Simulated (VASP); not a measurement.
**Core levels calculation, with input and output: Nb (part 2 of 2)**

The same run, continued: Nb (Pm-3m, 1 atom in the cell); Kohn-Sham DFT of a periodic cell, PBEsol with rVV10, DFT+U, spin-orbit coupling, VASP PAW PBE potentials, gw, light, no spin polarisation (VASP 6.6.1); cutoff 550 eV, 7×7×7 k-mesh, Gaussian smearing of 1 eV. The structure was built on a prototype by a generator; it need not be a known phase. Some settings of this run were made unusual or wrong on purpose.

Geometry of the input (Å; fractional positions):
```
2.7196  0.0000  0.0000
0.0000  2.7196  0.0000
0.0000  0.0000  2.7196
Nb 0.5000  0.5000  0.5000
```

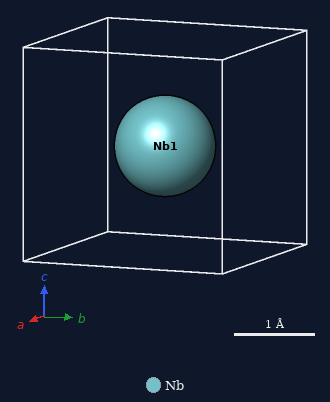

**Figure 1.** The structure as given in the input (ball-and-stick view of the cell of the calculation, seen slightly off an axis; atoms are numbered from 1 in the order of the input).

Parts of OUTCAR, continued:
```
  0.0000  0.0024  0.0000 -0.0000  0.0000      0.0000  0.0000 -0.0000 -0.0024  0.0000
 -0.0024  0.0000  0.0000  0.0000  0.0000      0.0000  0.0000 -0.0089  0.0000 -0.0052
 -0.0000  0.0000  0.0000 -0.0089 -0.0000      0.0000  0.0089  0.0000  0.0000 -0.0000
 -0.0000 -0.0000  0.0089  0.0000 -0.0052      0.0024 -0.0000  0.0000 -0.0000 -0.0000
 -0.0000  0.0000  0.0000  0.0052 -0.0000     -0.0000  0.0052  0.0000 -0.0000  0.0000

spin component  3

  0.0000 -0.0024 -0.0000 -0.0000 -0.0000     -0.0000 -0.0000 -0.0000 -0.0024  0.0000
  0.0024  0.0000  0.0000 -0.0000  0.0000     -0.0000 -0.0000 -0.0089  0.0000 -0.0052
  0.0000  0.0000  0.0000  0.0089  0.0000      0.0000  0.0089 -0.0000 -0.0000 -0.0000
 -0.0000  0.0000 -0.0089  0.0000  0.0052      0.0024 -0.0000 -0.0000  0.0000  0.0000
  0.0000  0.0000 -0.0000 -0.0052 -0.0000     -0.0000  0.0052  0.0000  0.0000 -0.0000

spin component  4

  0.1431 -0.0000 -0.0000  0.0000  0.0000      0.0000  0.0000 -0.0000 -0.0000 -0.0103
 -0.0000  0.1431 -0.0000  0.0000 -0.0000     -0.0000  0.0000 -0.0000 -0.0024 -0.0000
 -0.0000 -0.0000  0.3006 -0.0000 -0.0000      0.0000  0.0000 -0.0000  0.0000  0.0000
  0.0000  0.0000 -0.0000  0.1431  0.0000      0.0000  0.0024 -0.0000  0.0000 -0.0000
  0.0000 -0.0000 -0.0000  0.0000  0.3006      0.0103  0.0000 -0.0000  0.0000 -0.0000

 occupancies and eigenvectors

  o =  0.1382  v =  0.5663  0.1124 -0.0000 -0.0004  0.0000 -0.1124  0.5663  0.0000  0.0000  0.0000      0.0000 -0.0004  0.0000 -0.1124  0.0000  0.0004  0.0000  0.0000  0.5663  0.0000
  o =  0.1382  v =  0.1124 -0.5663 -0.0000  0.0020 -0.0000  0.5663  0.1124 -0.0000  0.0000 -0.0000      0.0000  0.0020 -0.0000  0.5663 -0.0000 -0.0020  0.0000 -0.0000  0.1124 -0.0000
  o =  0.1445  v =  0.1618 -0.7597 -0.0093  0.0748  0.0000 -0.5265 -0.1635  0.0105  0.0815  0.0033      0.0000 -0.1084 -0.0094 -0.2332 -0.0160 -0.0337  0.0815 -0.0568  0.0016 -0.0522
  o =  0.1445  v = -0.7604 -0.1515 -0.0083  0.0447 -0.0000 -0.1438  0.5624  0.0060  0.0722  0.0015      0.0000 -0.0595  0.0208 -0.0077  0.0753 -0.0149  0.0722 -0.0091  0.1980 -0.0142
  o =  0.1445  v =  0.2356  0.0442 -0.0218  0.2447  0.0000 -0.0811  0.4831  0.0224  0.1906 -0.0096      0.0000 -0.1475  0.0687  0.1252 -0.0233  0.0972  0.1906  0.0097 -0.7188 -0.0080
  o =  0.1445  v = -0.0495  0.0535 -0.0075  0.7228 -0.0000  0.1015 -0.1830  0.0495  0.0652 -0.0575      0.0000 -0.1425 -0.0238 -0.0480  0.0049  0.5803  0.0652  0.0003  0.2326  0.0101
  o =  0.3016  v = -0.0000 -0.0019 -0.9760 -0.0009 -0.0000  0.0021  0.0110  0.0151 -0.0558 -0.0001      0.0000  0.0009 -0.1925 -0.0040 -0.0000 -0.0000 -0.0558  0.0509 -0.0110 -0.0320
  o =  0.3016  v =  0.0000  0.0117 -0.0580  0.0405 -0.0000 -0.0355 -0.0010 -0.6527 -0.0033  0.0964      0.0000 -0.0341  0.0177  0.0472 -0.0000  0.0064 -0.0033 -0.5153  0.0010  0.5375
  o =  0.3016  v =  0.0000  0.0446  0.0009  0.0192 -0.0000  0.0535 -0.0007 -0.4487  0.0000 -0.1969      0.0000 -0.0322  0.0123 -0.0088 -0.0000 -0.0130  0.0000 -0.3127  0.0007 -0.8096
  o =  0.3016  v = -0.0658  0.0000  0.0000 -0.0000  0.0000  0.0000  0.0329  0.0000  0.0000  0.0000      0.0000  0.0000  0.0000 -0.0000 -0.9967  0.0000  0.0000 -0.0000  0.0329  0.0000

 number of electron      13.0000001 magnetization      -0.0000000      0.0000000     -0.0000000

 Free energy of the ion-electron system (eV)
  ---------------------------------------------------
  ext. energy  EPLUGINS =         0.00000000
  ---------------------------------------------------
  free energy    TOTEN  =        -7.46528721 eV

  energy without entropy =       -6.99926112  energy(sigma->0) =       -7.23227417

 the core state eigenenergies are
   1-  1s -18792.7202  2s  -2617.9042  2p  -2336.0126  3s   -426.2647  3p   -334.1497
       3d   -183.6786

 E-fermi :   9.8965     XC(G=0): -12.0196     alpha+bet :-15.8635

 val. band max:        9.8215610046   @ k =   0.2857   0.2857   0.2857
 cond. band min:      10.4495667689   @ k =   0.2857   0.2857   0.1429
 fundamental gap:      0.6280057643
 Fermi energy:         9.8965406600

 k-point     1 :       0.0000    0.0000    0.0000
  band No.  band energies     occupation
      1     -45.7576      1.00000
      2     -45.7576      1.00000
      3     -22.4913      1.00000
      4     -22.4913      1.00000
      5     -20.3425      1.00000
      6     -20.3425      1.00000
      7     -20.3425      1.00000
      8     -20.3425      1.00000
      9       3.6387      1.00000
     10       3.6387      1.00000
     11       6.8921      0.99999
     12       6.8921      0.99999
     13       6.8921      0.99999
     14       6.8921      0.99999
     15      15.5234      0.00000
     16      15.5234      0.00000
     17      15.5234      0.00000
     18      15.5234      0.00000
     19      15.7148      0.00000
     20      15.7148      0.00000

 k-point     2 :       0.1429    0.0000    0.0000
  band No.  band energies     occupation
      1     -45.7229      1.00000
      2     -45.7229      1.00000
      3     -22.5703      1.00000
      4     -22.5703      1.00000
      5     -20.5248      1.00000
      6     -20.5248      1.00000
      7     -20.3162      1.00000
      8     -20.3162      1.00000
      9       4.1881      1.00000
     10       4.1881      1.00000
     11       7.0478      0.99997
     12       7.0478      0.99997
     13       7.5134      0.99962
     14       7.5134      0.99962
     15      14.6243      0.00000
     16      14.6243      0.00000
     17      14.7375      0.00000
     18      14.7375      0.00000
     19      15.6610      0.00000
     20      15.6610      0.00000

 k-point     3 :       0.2857    0.0000    0.0000
  band No.  band energies     occupation
      1     -45.6452      1.00000
      2     -45.6452      1.00000
      3     -22.8145      1.00000
      4     -22.8145      1.00000
      5     -20.8376      1.00000
      6     -20.8376      1.00000
      7     -20.2574      1.00000
      8     -20.2574      1.00000
      9       5.4244      1.00000
     10       5.4244      1.00000
     11       7.4243      0.99976
     12       7.4243      0.99976
     13       9.0042      0.89652
     14       9.0042      0.89652
     15      13.1352      0.00000
     16      13.1352      0.00000
     17      13.2391      0.00000
     18      13.2391      0.00000
     19      15.8069      0.00000
     20      15.8081      0.00000

 k-point     4 :       0.4286    0.0000    0.0000
  band No.  band energies     occupation
      1     -45.5820      1.00000
      2     -45.5820      1.00000
      3     -23.0711      1.00000
      4     -23.0711      1.00000
      5     -20.9998      1.00000
      6     -20.9998      1.00000
      7     -20.2099      1.00000
      8     -20.2099      1.00000
      9       6.6384      1.00000
     10       6.6384      1.00000
     11       7.7601      0.99874
     12       7.7601      0.99874
     13       9.7762      0.56759
     14       9.7762      0.56759
     15      12.2083      0.00054
     16      12.2083      0.00054
     17      12.3031      0.00033
     18      12.3031      0.00033
     19      15.9317      0.00000
     20      15.9337      0.00000

 k-point     5 :       0.1429    0.1429    0.0000
  band No.  band energies     occupation
      1     -45.6890      1.00000
      2     -45.6890      1.00000
      3     -22.6378      1.00000
      4     -22.6378      1.00000
      5     -20.6146      1.00000
      6     -20.6146      1.00000
      7     -20.3897      1.00000
      8     -20.3897      1.00000
      9       4.7283      1.00000
     10       4.7283      1.00000
     11       7.4348      0.99975
     12       7.4348      0.99975
     13       7.8929      0.99770
     14       7.8929      0.99770
     15      13.6752      0.00000
     16      13.6752      0.00000
     17      14.5997      0.00000
     18      14.5997      0.00000
     19      14.9728      0.00000
     20      14.9728      0.00000

 [... the levels of 7 k-points are left out ...]

 k-point    13 :       0.4286    0.1429    0.1429
  band No.  band energies     occupation
      1     -45.5159      1.00000
      2     -45.5159      1.00000
      3     -23.0993      1.00000
      4     -23.0993      1.00000
      5     -21.1270      1.00000
      6     -21.1270      1.00000
      7     -20.4666      1.00000
      8     -20.4666      1.00000
      9       7.6225      0.99935
     10       7.6225      0.99935
     11       8.8099      0.93781

------------------------ aborting loop because EDIFF is reached ----------------------------------------

  FORCE on cell =-STRESS in cart. coord.  units (eV):
  Direction    XX          YY          ZZ          XY          YZ          ZX
  --------------------------------------------------------------------------------------
  -------------------------------------------------------------------------------------
  Total        0.6167651      0.6167651      0.6167651      0.0000000      0.0000000     -0.0000000
  in kB       49.1242731     49.1242731     49.1242731      0.0000000      0.0000000     -0.0000000
  external PRESSURE =      49.1242731 kB  Pullay stress =       0.0000000 kB

 VOLUME and BASIS-vectors are now :
 -----------------------------------------------------------------------------
  energy-cutoff  :      550.00
  volume of cell :       20.12
      direct lattice vectors                 reciprocal lattice vectors
     2.719640000  0.000000000  0.000000000     0.367695724  0.000000000  0.000000000
     0.000000000  2.719640000  0.000000000     0.000000000  0.367695724  0.000000000
     0.000000000  0.000000000  2.719640000     0.000000000  0.000000000  0.367695724

 POSITION                                       TOTAL-FORCE (eV/Angst)
 -----------------------------------------------------------------------------------
      1.35982      1.35982      1.35982         0.000000      0.000000      0.000000
 -----------------------------------------------------------------------------------
    total drift:                                0.000000     -0.000000     -0.000000

  FREE ENERGIE OF THE ION-ELECTRON SYSTEM (eV)
  ---------------------------------------------------
  free  energy   TOTEN  =        -7.4652872143 eV

  energy  without entropy=       -6.9992611243  energy(sigma->0) =       -7.23227417

 Spin-Orbit-Coupling matrix elements

 Ion:    1  E_soc:     -0.2801245
 l=   1
     0.0000000    -0.0437946    -0.0437946
    -0.0437946     0.0000000    -0.0437946
    -0.0437946    -0.0437946     0.0000000
 l=   2
     0.0000000    -0.0003117     0.0000000    -0.0003117    -0.0025813
    -0.0003117     0.0000000    -0.0019359    -0.0003117    -0.0006453
     0.0000000    -0.0019359     0.0000000    -0.0019359     0.0000000
    -0.0003117    -0.0003117    -0.0019359     0.0000000    -0.0006453
    -0.0025813    -0.0006453     0.0000000    -0.0006453     0.0000000
 l=   3
     0.0000000    -0.0000000     0.0000000     0.0000000     0.0000000     0.0000000     0.0000001
    -0.0000000     0.0000000    -0.0000000     0.0000000    -0.0000000    -0.0000000    -0.0000000
     0.0000000    -0.0000000     0.0000000     0.0000001    -0.0000000     0.0000000     0.0000000
     0.0000000     0.0000000     0.0000001     0.0000000     0.0000001     0.0000000     0.0000000
     0.0000000    -0.0000000    -0.0000000     0.0000001     0.0000000     0.0000000     0.0000000
     0.0000000    -0.0000000     0.0000000     0.0000000     0.0000000     0.0000000     0.0000000
     0.0000001    -0.0000000     0.0000000     0.0000000     0.0000000     0.0000000     0.0000000

 total charge

# of ion       s       p       d       f       tot
--------------------------------------------------
    1        3.120   5.793   2.024   0.010  10.948

 magnetization (x)

# of ion       s       p       d       f       tot
--------------------------------------------------
    1        0.000   0.000   0.000   0.000   0.000

 magnetization (y)

# of ion       s       p       d       f       tot
--------------------------------------------------
    1       -0.000   0.000   0.000   0.000  -0.000

 magnetization (z)

# of ion       s       p       d       f       tot
--------------------------------------------------
    1        0.000  -0.000  -0.000   0.000   0.000
```

CONTCAR:
```
Nb
   1.00000000000000
     2.7196400000000001    0.0000000000000000    0.0000000000000000
     0.0000000000000000    2.7196400000000001    0.0000000000000000
     0.0000000000000000    0.0000000000000000    2.7196400000000001
  Nb
     1
Direct
     0.5000000000000000    0.5000000000000000    0.5000000000000000

  0.00000000E+00  0.00000000E+00  0.00000000E+00
```

What the run reported:

```csv
quantity,value
outcome,converged
space group (tolerance 0.01 Å),Pm-3m (221)
electrons treated,13
free energy,−7.4653 eV
Fermi energy of the self-consistent step,9.897 eV
gap on the k-point mesh,none (metallic)
pressure,4.91 GPa
largest force (length of the vector),under 0.001 eV/Å
wall time,51 s
peak memory,0.3 GiB
```

What went wrong:

Some settings of this run were drawn to be unusual or wrong (NELM set to 57; ISMEAR set to 0; SIGMA set to 1.0). It converged; results that depend on the unusual settings are not reference values.

Hardware used: one MPI rank of Intel Xeon 6975P-C (Granite Rapids). The host was shared with other jobs.
